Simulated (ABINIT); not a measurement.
**Optical-spectrum calculation, with input and output: Sn (part 2 of 2)**

Continued. System: Sn (Pm-3m, 3 atoms in the cell). Method: Kohn-Sham DFT of a periodic cell, LDA, HGH LDA, no spin polarisation (ABINIT 10.8.3); cutoff 380.96 eV, 10×10×10 k-mesh, Gaussian smearing of 0.2 eV. The structure was built on a prototype by a generator; it need not be a known phase.

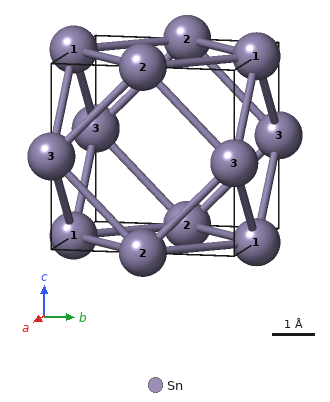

The structure (ball-and-stick view of the cell of the calculation, seen slightly off an axis; atoms are numbered from 1 in the order of the input). An atom can appear more than once, as a periodic image.

The program's output, continued
```
 cartesian forces (hartree/bohr) at end:
    1     -0.00000000000000    -0.00000000000000    -0.00000000000000
    2     -0.00000000000000    -0.00000000000000    -0.00000000000000
    3     -0.00000000000000    -0.00000000000000    -0.00000000000000
 frms,max,avg= 0.0000000E+00 0.0000000E+00   0.000E+00  0.000E+00  0.000E+00 h/b

 cartesian forces (eV/Angstrom) at end:
    1     -0.00000000000000    -0.00000000000000    -0.00000000000000
    2     -0.00000000000000    -0.00000000000000    -0.00000000000000
    3     -0.00000000000000    -0.00000000000000    -0.00000000000000
 frms,max,avg= 0.0000000E+00 0.0000000E+00   0.000E+00  0.000E+00  0.000E+00 e/A
 length scales=  1.000000000000  1.000000000000  1.000000000000 bohr
              =  0.529177210544  0.529177210544  0.529177210544 angstroms
 Fermi (or HOMO) energy (hartree) =   0.04960   Average Vxc (hartree)=  -0.29675
 Eigenvalues (hartree) for nkpt=  35  k points:
 kpt#   1, nband= 10, wtk=  0.00800, kpt=  0.0500  0.0500  0.0500 (reduced coord)
  -0.33970   -0.11515   -0.11515   -0.04828   -0.03237   -0.03237    0.14317    0.15837
   0.15837    0.17218
      occupation numbers for kpt#   1
   2.00000    2.00000    2.00000    2.00000    2.00000    2.00000    0.00000    0.00000
   0.00000    0.00000
 prteigrs : prtvol=0 or 1, do not print more k-points.

--- !EnergyTerms
iteration_state     : {dtset: 1, }
comment             : Components of total free energy in Hartree
kinetic             :  3.44714671765810E+00
hartree             :  5.00004948073555E-01
xc                  : -3.04326064750193E+00
Ewald energy        : -1.11515913647472E+01
psp_core            :  1.42404620974512E+00
local_psp           : -2.18117101843347E+00
non_local_psp       :  3.15524779663326E-01
internal            : -1.06893003755425E+01
'-kT*entropy'       : -8.70874931961920E-04
total_energy        : -1.06901712504745E+01
total_energy_eV     : -2.90894378932342E+02
band_energy         : -1.38363632641800E+00
...

 Cartesian components of stress tensor (hartree/bohr^3)
  sigma(1 1)=  1.28743521E-04  sigma(3 2)=  0.00000000E+00
  sigma(2 2)=  1.28743521E-04  sigma(3 1)=  0.00000000E+00
  sigma(3 3)=  1.28743521E-04  sigma(2 1)=  0.00000000E+00

-Cartesian components of stress tensor (GPa)         [Pressure= -3.7878E+00 GPa]
- sigma(1 1)=  3.78776515E+00  sigma(3 2)=  0.00000000E+00
- sigma(2 2)=  3.78776515E+00  sigma(3 1)=  0.00000000E+00
- sigma(3 3)=  3.78776515E+00  sigma(2 1)=  0.00000000E+00

================================================================================
== DATASET  2 ==================================================================

--- !DatasetInfo
iteration_state: {dtset: 2, }
dimensions: {natom: 3, nkpt: 35, mband: 16, nsppol: 1, nspinor: 1, nspden: 1, mpw: 1613, }
cutoff_energies: {ecut:  14.0, pawecutdg:  -1.0, }
electrons: {nelect:   1.20000000E+01, charge:   0.00000000E+00, occopt:   7.00000000E+00, tsmear:   7.34986444E-03, }
meta: {optdriver: 0, ionmov: 0, optcell: 0, iscf: -3, paral_kgb: 0, }
...

 mkfilename : getden/=0, take file _DEN from output of DATASET   1.

 Exchange-correlation functional for the present dataset will be:
  LDA: Perdew-Wang 92 LSD fit to Ceperley-Alder data - ixc=7
  J.P.Perdew and Y.Wang, PRB 45, 13244 (1992)

 Real(R)+Recip(G) space primitive vectors, cartesian coordinates (Bohr,Bohr^-1):
 R(1)=  8.6136740  0.0000000  0.0000000  G(1)=  0.1160945  0.0000000  0.0000000
 R(2)=  0.0000000  8.6136740  0.0000000  G(2)=  0.0000000  0.1160945  0.0000000
 R(3)=  0.0000000  0.0000000  8.6136740  G(3)=  0.0000000  0.0000000  0.1160945
 Unit cell volume ucvol=  6.3909482E+02 bohr^3
 Angles (23,13,12)=  9.00000000E+01  9.00000000E+01  9.00000000E+01 degrees

 getcut: wavevector=  0.0000  0.0000  0.0000  ngfft=  30  30  30
         ecut(hartree)=     14.000   => boxcut(ratio)=   2.06778
--------------------------------------------------------------------------------

================================================================================

--- !BeginCycle
iteration_state: {dtset: 2, }
solver: {iscf: -3, nstep: 120, nline: 4, wfoptalg: 0, }
tolerances: {tolwfr: 1.00E-12, }
...

     iter   Etot(hartree)      deltaE(h)  residm     vres2
 Non-SCF case, kpt    1 (  0.05000  0.05000  0.05000), residuals and eigenvalues=
  6.89E-13  2.31E-13  2.36E-13  5.20E-13  2.46E-13  2.22E-13  5.38E-13  1.86E-13
  3.79E-13  2.04E-13  2.31E-13  4.05E-13  9.63E-13  2.08E-08  1.30E-06  9.04E-05
 -3.3970E-01 -1.1515E-01 -1.1515E-01 -4.8280E-02 -3.2371E-02 -3.2371E-02
  1.4317E-01  1.5837E-01  1.5837E-01  1.7218E-01  2.3670E-01  2.5534E-01
  2.5534E-01  3.3325E-01  3.3325E-01  3.4369E-01
 prteigrs : prtvol=0 or 1, do not print more k-points.

--- !ResultsGS
iteration_state: {dtset: 2, }
comment   : Summary of ground state results
lattice_vectors:
- [  8.6136740,   0.0000000,   0.0000000, ]
- [  0.0000000,   8.6136740,   0.0000000, ]
- [  0.0000000,   0.0000000,   8.6136740, ]
lattice_lengths: [   8.61367,    8.61367,    8.61367, ]
lattice_angles: [ 90.000,  90.000,  90.000, ] # degrees, (23, 13, 12)
lattice_volume:   6.3909482E+02
convergence: {deltae:  0.000E+00, res2:  0.000E+00, residm:  9.974E-13, diffor:  0.000E+00, }
etotal    :  -1.06901713E+01
entropy   :   0.00000000E+00
fermie    :   4.96020570E-02
cartesian_stress_tensor: null
pressure_GPa: null
xred      :
- [  5.0000E-01,   0.0000E+00,   0.0000E+00, Sn]
- [  0.0000E+00,   5.0000E-01,   0.0000E+00, Sn]
- [  0.0000E+00,   0.0000E+00,   5.0000E-01, Sn]
cartesian_forces: null
force_length_stats: {min: null, max: null, mean: null, }
...

 Integrated electronic density in atomic spheres:
 ------------------------------------------------
 Atom  Sphere_radius  Integrated_density
    1        2.00000          0.98491309
    2        2.00000          0.98491309
    3        2.00000          0.98491309
================================================================================

 ----iterations are completed or convergence reached----

 Mean square residual over all n,k,spin=   37.772E-14; max=  99.745E-14
 reduced coordinates (array xred) for    3 atoms
       0.500000000000      0.000000000000      0.000000000000
       0.000000000000      0.500000000000      0.000000000000
       0.000000000000      0.000000000000      0.500000000000

 cartesian coordinates (angstrom) at end:
    1      2.27908000000000     0.00000000000000     0.00000000000000
    2      0.00000000000000     2.27908000000000     0.00000000000000
    3      0.00000000000000     0.00000000000000     2.27908000000000
 length scales=  1.000000000000  1.000000000000  1.000000000000 bohr
              =  0.529177210544  0.529177210544  0.529177210544 angstroms
 Eigenvalues (hartree) for nkpt=  35  k points:
 kpt#   1, nband= 16, wtk=  0.00800, kpt=  0.0500  0.0500  0.0500 (reduced coord)
  -0.33970   -0.11515   -0.11515   -0.04828   -0.03237   -0.03237    0.14317    0.15837
   0.15837    0.17218    0.23670    0.25534    0.25534    0.33325    0.33325    0.34369
      occupation numbers for kpt#   1
   2.00000    2.00000    2.00000    2.00000    2.00000    2.00000    0.00000    0.00000
   0.00000    0.00000    0.00000    0.00000    0.00000    0.00000    0.00000    0.00000
 prteigrs : prtvol=0 or 1, do not print more k-points.

--- !EnergyTerms
iteration_state     : {dtset: 2, }
comment             : Components of total free energy in Hartree
kinetic             :  3.44714676012447E+00
hartree             :  5.00004948073555E-01
xc                  : -3.04326064750193E+00
Ewald energy        : -1.11515913647472E+01
psp_core            :  1.42404620974512E+00
local_psp           : -2.18117101843347E+00
non_local_psp       :  3.15524746475303E-01
internal            : -1.06893003662641E+01
'-kT*entropy'       : -8.70874934465517E-04
total_energy        : -1.06901712411986E+01
...

--- !EnergyTermsDC
iteration_state     : {dtset: 2, }
comment             : '"Double-counting" decomposition of free energy'
band_energy         : -1.38363632144133E+00
Ewald energy        : -1.11515913647472E+01
psp_core            :  1.42404620974512E+00
xc_dc               :  4.21881100904970E-01
internal            : -1.06893003755384E+01
'-kT*entropy'       : -8.70874934465517E-04
total_energy_dc     : -1.06901712504729E+01
...

================================================================================
== DATASET  3 ==================================================================

--- !DatasetInfo
iteration_state: {dtset: 3, }
dimensions: {natom: 3, nkpt: 35, mband: 12, nsppol: 1, nspinor: 1, nspden: 1, mpw: 1613, }
cutoff_energies: {ecut:  14.0, pawecutdg:  -1.0, }
electrons: {nelect:   1.20000000E+01, charge:   0.00000000E+00, occopt:   7.00000000E+00, tsmear:   7.34986444E-03, }
meta: {optdriver: 8, wfk_task: 7, }
...

 mkfilename : getwfk/=0, take file _WFK from output of DATASET   2.

 Exchange-correlation functional for the present dataset will be:
  LDA: Perdew-Wang 92 LSD fit to Ceperley-Alder data - ixc=7
  J.P.Perdew and Y.Wang, PRB 45, 13244 (1992)

--------------------------------------------------------------------------------

 Computation of velocity matrix elements (DDK)

 Parameters extracted from the Abinit header:
    ecut:     14.0
    nkpt:    1000
    mband:   16
    nsppol:  1
    nspinor: 1
    useylm:  0
    inclvkb: 2
    bmin: 1, bmax: 16
    Computing diagonal and off-diagonal matrix elements
    Between band index bmin: 1, bmax: 16

== END DATASET(S) ==============================================================
================================================================================

 -outvars: echo values of variables after computation  --------
            acell      1.0000000000E+00  1.0000000000E+00  1.0000000000E+00 Bohr
           etotal1    -1.0690171250E+01
           etotal2    -1.0690171250E+01
           etotal3     0.0000000000E+00
            fcart1    -0.0000000000E+00 -0.0000000000E+00 -0.0000000000E+00
                      -0.0000000000E+00 -0.0000000000E+00 -0.0000000000E+00
                      -0.0000000000E+00 -0.0000000000E+00 -0.0000000000E+00
            fcart3     0.0000000000E+00  0.0000000000E+00  0.0000000000E+00
                       0.0000000000E+00  0.0000000000E+00  0.0000000000E+00
                       0.0000000000E+00  0.0000000000E+00  0.0000000000E+00
            rprim      8.6136740381E+00  0.0000000000E+00  0.0000000000E+00
                       0.0000000000E+00  8.6136740381E+00  0.0000000000E+00
                       0.0000000000E+00  0.0000000000E+00  8.6136740381E+00
           strten1     1.2874352078E-04  1.2874352078E-04  1.2874352078E-04
                       0.0000000000E+00  0.0000000000E+00  0.0000000000E+00
           strten3     0.0000000000E+00  0.0000000000E+00  0.0000000000E+00
                       0.0000000000E+00  0.0000000000E+00  0.0000000000E+00
           xangst      2.2790800000E+00  0.0000000000E+00  0.0000000000E+00
                       0.0000000000E+00  2.2790800000E+00  0.0000000000E+00
                       0.0000000000E+00  0.0000000000E+00  2.2790800000E+00
             xred      5.0000000000E-01  0.0000000000E+00  0.0000000000E+00
                       0.0000000000E+00  5.0000000000E-01  0.0000000000E+00
                       0.0000000000E+00  0.0000000000E+00  5.0000000000E-01
 Calculation completed.
```

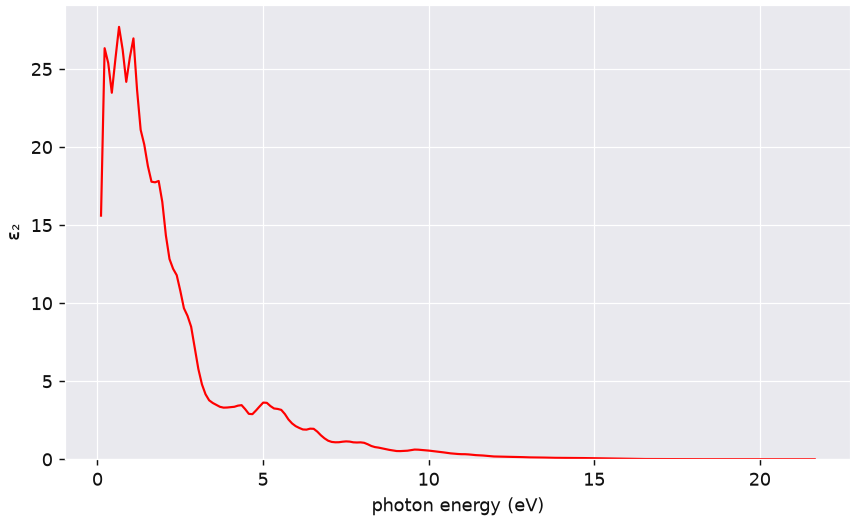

Imaginary part of the dielectric function (first component that the program prints). The highest peak, 27.7, lies at 0.65 eV.

This output came from the following input.

The input
```
# Datasets
ndtset 3

# Pseudopotentials
pp_dirpath "./"
pseudos "Sn.hgh"

# Structure
structure "poscar:POSCAR"
natom 3

# Plane-wave basis
ecut 380.959407 eV

# k points
ngkpt 10 10 10
nshiftk 1
shiftk 0.5 0.5 0.5
istwfk *1

# Exchange and correlation
ixc 7

# Bands and occupations
occopt 7
tsmear 0.2 eV

# SCF cycle
nstep 80

# Output
iomode 3
prteig 0
prtebands 0

# Dataset 1: ground state
nband1 10
tolvrs1 1.0e-12
prtden1 1
prtwf1 0
kptopt1 1

# Dataset 2: empty bands at fixed density
iscf2 -3
getden2 1
nband2 16
nbdbuf2 4
tolwfr2 1.0e-12
nstep2 120
prtden2 0
kptopt2 1

# Dataset 3: wave functions and velocity matrix elements in the full zone
optdriver3 8
wfk_task3 "wfk_optics_fullbz"
getwfk3 2
nband3 12
kptopt3 1
prtevk3 1
inclvkb3 2
```

File POSCAR
```
Sn
1.0
    4.5581600000      0.0000000000      0.0000000000
    0.0000000000      4.5581600000      0.0000000000
    0.0000000000      0.0000000000      4.5581600000
Sn
3
Direct
    0.5000000000      0.0000000000      0.0000000000  Sn
    0.0000000000      0.5000000000      0.0000000000  Sn
    0.0000000000      0.0000000000      0.5000000000  Sn
```

File optic.abi
```
&FILES
 ddkfile_1 = 'runo_DS3_1_EVK.nc',
 ddkfile_2 = 'runo_DS3_2_EVK.nc',
 ddkfile_3 = 'runo_DS3_3_EVK.nc',
 wfkfile = 'runo_DS3_WFK.nc'
/
&PARAMETERS
 broadening = 0.007350,
 domega = 0.002,
 maxomega = 0.8,
 scissor = 0.000000,
 tolerance = 0.002
/
&COMPUTATIONS
 num_lin_comp = 1,
 lin_comp = 11,
 num_nonlin_comp = 0
/
```

Launched with:
```bash
abinit run.abi > log 2>&1
optic optic.abi > optic.log 2>&1
```

Key numbers

- outcome: converged
- space group (tolerance 0.01 Å): Pm-3m (221)
- electrons treated: 12
- free energy: −290.8944 eV
- Fermi energy: 1.350 eV
- pressure: −3.79 GPa
- largest force (length of the vector): under 0.001 eV/Å
- hardware: 1 thread of Arm Neoverse V1, 112 GiB of memory available, shared host
- wall time: 42 s
- peak memory: 0.5 GiB

Remarks

Points of doubt noted for this run: no intraband term.
